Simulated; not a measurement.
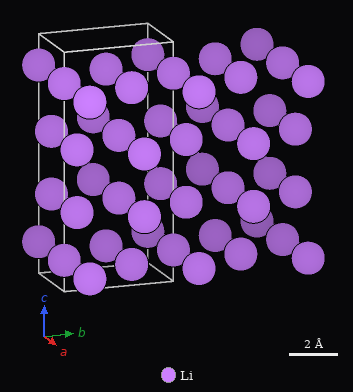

Starting structure of solid Li (built on the black phosphorus_64 type). Style: spheres-only. Shown: the conventional cell (4 times the calculation's cell), repeated 2 × 2 × 1 with one cell outlined, slightly off an axis. Lengths and directions refer to the drawn axes.

Case: black phosphorus type (Cmce, No. 64).

Level of theory: DFT PBEsol, scalar-relativistic, plane waves, PAW.

The input:
```yaml
crystal:
  lattice:
    - [0.0, 2.4372634906, 5.2083169392]
    - [1.5806740567, 0.0, 5.2083169392]
    - [1.5806740567, 2.4372634906, 0.0]
  atoms:
    - { symbol: Li, position: [0.8690653627, 0.8690653627, 0.1309346373] }
    - { symbol: Li, position: [0.1309346373, 0.1309346373, 0.8690653627] }
basis:
  ecutwfc: 420
kpoints:
  mp_grid: { grid: [22, 22, 22] }
hamiltonian:
  xc: pbesol
scf:
  occupations: { method: gaussian, width: 0.1 }
output:
  forces: true
  stress: true
  eigenvalues: true
relax:
  adjacent_minimum: "off"
  f_tol: 0.01
  max_steps: 80
  cell: { stress_tol: 0.05 }
```

Predict the outcome.

After 4 accepted moves (6 points after the start) the energy has fallen by 4.3 meV per cell of the calculation. Largest force component: 0.007 eV/Å at the start, 0.0011 eV/Å at the end. Pressure: 0.18 GPa at the start and −0.01 GPa at the end. The line search rejected the trial step at point 2 of the run, counted from 0. At 1 point the geometry stayed and the basis and grid were re-selected for the new cell (energy shift of less than 0.05 meV per cell of the calculation at most each time). The largest moves relative to the cell, 0.009 Å, are those of Li1 and Li2. Li2 goes along −c. The drawn cell changes as follows: a 3.161 → 3.044 Å (−3.7 %), b 4.875 → 5.053 Å (+3.7 %), c 10.417 → 10.564 Å (+1.4 %); the volume changes by +1.2 %. Some distances before and after: Li1–Li1 3.161 → 3.044 Å, Li1–Li1 (another image) 2.905 → 2.950 Å, Li1–Li2 2.728 → 2.749 Å, Li1–Li2 (another image) 2.941 → 2.955 Å. The space group stays Fmmm (No. 69).

The structure at the end:

```xyz
2
Lattice="0.0000 2.5267 5.2821 1.5221 0.0000 5.2821 1.5221 2.5267 0.0000" Properties=species:S:1:pos:R:3 pbc="T T T"
Li    1.5221    2.5267    9.1897
Li    1.5221    2.5267    1.3745
```

The end point in the same view:

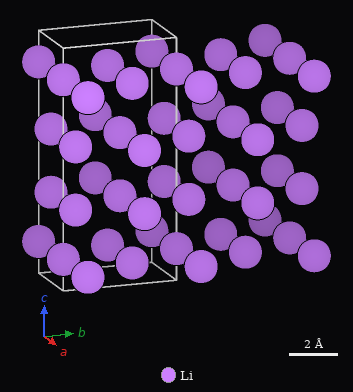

The PBEsol cell relaxation behind this (2 atoms in its input) took 83 s of wall time on one thread (processor not recorded). The program was a development build.
